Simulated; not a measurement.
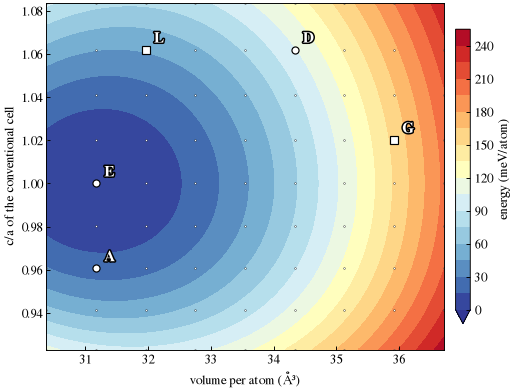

ThSb (Fm-3m, No. 225; 2 atoms in the cell). 
- The energy is mapped over volume and the cell's shape.
- The first coordinate is: volume per atom; the second: c/a of the conventional cell.
- Nothing is relaxed (symmetry fixes all fractional coordinates).
- The scan uses a 9 × 9 grid.
- Points are written as (first, second).
- Energies are in meV/atom, from the lowest grid point.
- These are results of DFT PBEsol, scalar-relativistic, plane waves, PAW, not measurements. Settings: cutoff 420 eV, k-mesh 14×14×14, gaussian smearing 0.15 eV, no spin polarisation.

In the figure: filled contours, dots at the grid points, lettered points. Between grid points the surface is interpolated.

### Is D the lowest point of the computed grid?

No. D lies 104 meV/atom above the lowest grid point, which is at (31.17 Å³, 1.000).

### What kind of point is each of A, D, E, G, L: minimum, saddle, maximum or slope?

A: on a slope; D: on a slope; E: minimum; G: on a slope; L: on a slope. (In these two coordinates alone; a stationary point may lie a little off the grid point.)

Time and hardware: the run behind this (2 atoms in its input) took 12 min of wall time on 2 threads of Arm Neoverse V1. Launch command: `dft run input.yaml --threads 2 --pin off --max-ram 5120MiB --backend cpu --events-out ev --progress --plain --runs-dir out`. The host was shared, and the program was a development build.
